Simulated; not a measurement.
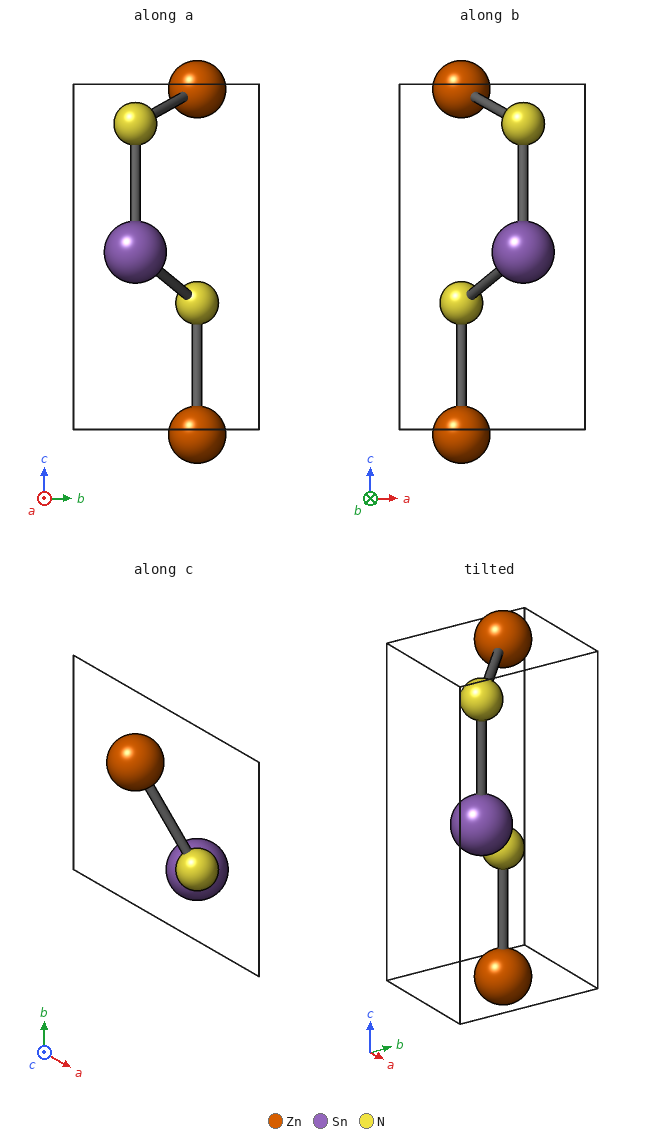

A ball-and-stick rendering, viewed along the a axis, along the b axis, along the c axis and slightly off an axis. Lines trace the edges of the conventional unit cell.

Lattice parameters: a = 3.338 Å, b = 3.338 Å, c = 5.383 Å, α = 90.00°, β = 90.00°, γ = 120.00°.

From the views, write a table of Wyckoff sites, with free fractional coordinates to two decimals.

Answer. Space group P3m1 (No. 156).
| atom | site | x | y | z |
| --- | --- | --- | --- | --- |
| Zn | 1b | 0.3333 | 0.6667 | 0.99 |
| Sn | 1c | 0.6667 | 0.3333 | 0.51 |
| N | 1b | 0.3333 | 0.6667 | 0.37 |
| N | 1c | 0.6667 | 0.3333 | 0.88 |

Its origin is a structure type filled with these elements by a generator (whether the compound takes this form wasn't checked). The cell was then strained or its atoms displaced on purpose. It was run through an electronic-structure code as a DFT input.

At this level of theory the cell isn't at rest (compressed, at 7 GPa), so its distances can differ from those at equilibrium, the more so the softer the solid.

The r2SCAN single point behind this (4 atoms in its input) took 15 s of wall time on 2 threads of Intel Xeon Platinum 8259CL (Skylake/Cascade Lake). The host was shared, so the time is rough. The program was a development build.
